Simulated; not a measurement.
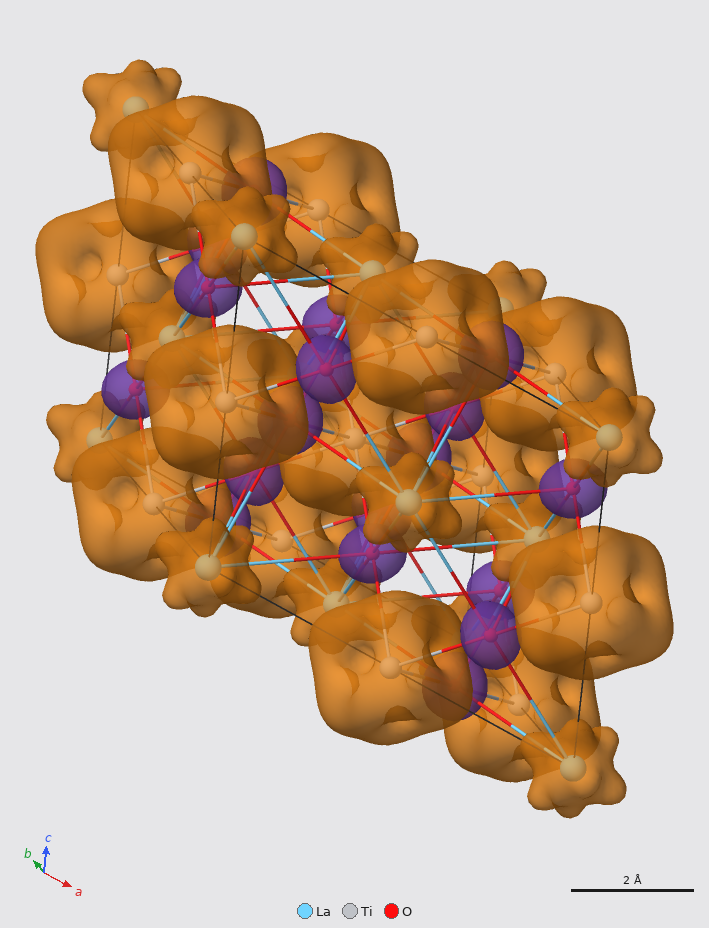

LaTiO$_{3}$. Isosurfaces of the spin density (up minus down) at +0.02 (orange) and −0.02 e/Å³ (purple), seen slightly off an axis. Sticks mark near contacts.

Space group Pm-3m; a generated structure, not necessarily the stable one; built by placing these elements on a known structure type; Hubbard U of 4 eV on Ti d only; spin-polarised.

Method: DFT PBE+U, scalar-relativistic, plane waves, PAW.

Q: Which atoms carry the moments, and with what signs?

A: The largest spin moments sit on Ti: +0.6 μB (×4) in one cell of 20 atoms, with smaller moments on other sites: La (up to +0.14 μB): parallel moments (a ferromagnetic arrangement) in this solution. The cell of the calculation (20 atoms) carries 4.0 μB of net spin moment.

Cost: the PBE+U single point behind this (20 atoms in its input) took 9.5 s of wall time on 8 threads of Arm Neoverse V2, with a peak memory of 1.6 GiB. The host was shared, and the program was a development build.
